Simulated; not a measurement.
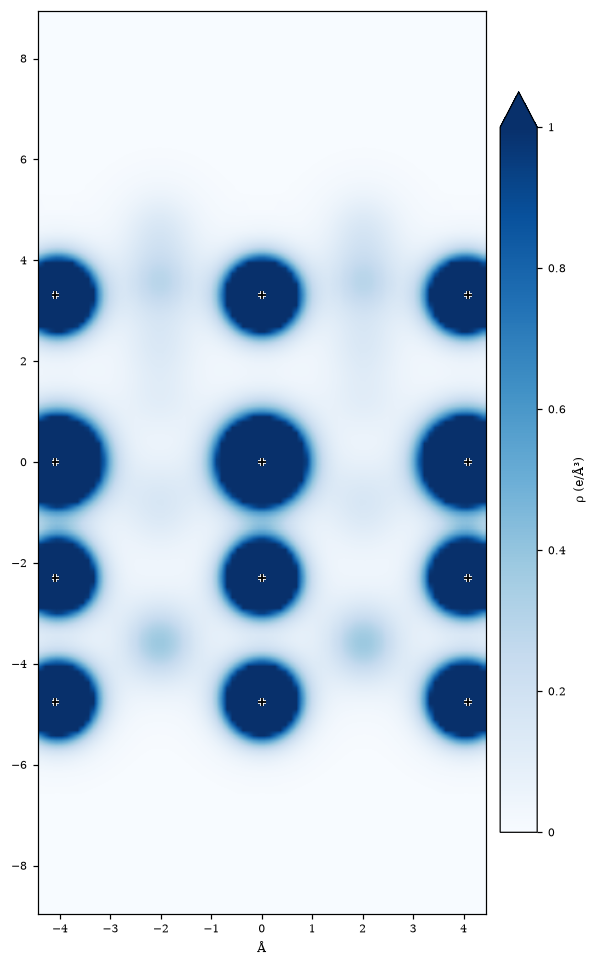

The valence electron density on a plane through atoms (crosses mark nuclei in the plane).

Theory: DFT PBE, scalar-relativistic, plane waves, PAW.

Candidates:
A. LaBi, a = 6.66 Å, b = 6.66 Å, c = 6.66 Å, α = 90.00°, β = 90.00°, γ = 90.00°. Space group Fm-3m; a generated structure, not necessarily the stable one; built by placing these elements on a known structure type.
B. BiF₃ (slab), a = 4.09 Å, b = 4.09 Å, c = 24.19 Å, α = 90.00°, β = 90.00°, γ = 120.00°. Built by placing these elements on a known structure type.
C. HfO₂ (slab), a = 3.60 Å, b = 3.60 Å, c = 26.04 Å, α = 90.00°, β = 90.00°, γ = 120.00°. Built by placing these elements on a known structure type.

**Which candidate gave the map?**

Candidate B: BiF₃ on the (11̄0) plane of the calculation cell, a cut from vacuum to vacuum, which holds F and Bi. Bi–F (2.30 Å): ρ at the midpoint is about 0.43 e/Å³.

Wall times: PBE single point (2 runs, 2 to 12 atoms), 2 s to 2.8 min each; PBE relaxation (12 atoms), 3.2 min. They ran on 2 threads of Arm Neoverse V1. The times give a sense of scale, and aren't a controlled comparison. The hosts were shared with other jobs. The program was a development build.
